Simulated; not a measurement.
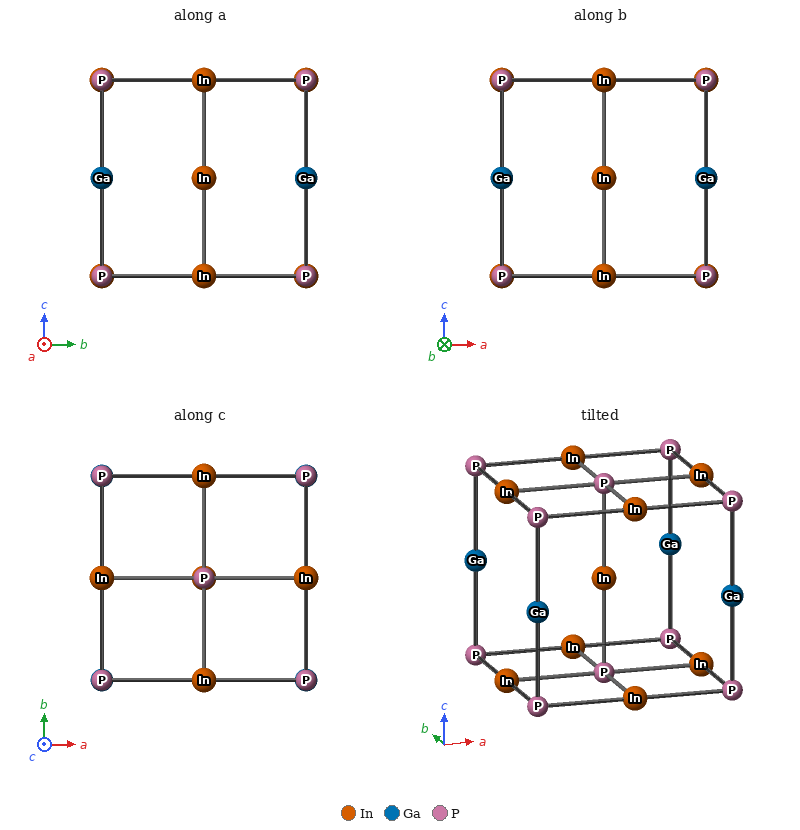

Shown here is a ball-and-stick view of the crystal, taken along the a axis, along the b axis, along the c axis and slightly off an axis. One conventional unit cell is framed, with atoms on its boundary repeated.

Lattice parameters: a = 5.456 Å, b = 5.456 Å, c = 5.237 Å, α = 90.00°, β = 90.00°, γ = 90.00°. Put a along x and b in the xy plane.

Q: Record the structure as a POSCAR file.

A:
```
In Ga P
1.0
     5.456    0.000    0.000
     0.000    5.456    0.000
     0.000    0.000    5.237
In Ga P
3 1 2
Direct
  0.5000 0.5000 0.5000
  0.5000 0.0000 0.0000
  0.0000 0.5000 0.0000
  0.0000 0.0000 0.5000
  0.5000 0.5000 0.0000
  0.0000 0.0000 0.0000
```

Source of the structure: a random cell made by a generator, so it need not be a real form of the compound. The geometry was optimised with DFT PBE, scalar-relativistic, plane waves, PAW.

The PBE cell relaxation behind this (6 atoms in its input) took 6.3 min of wall time on one thread of Intel Xeon at 2.5 GHz (Skylake/Cascade Lake), with a peak memory of 0.68 GiB. The host was shared, and the program was a development build.
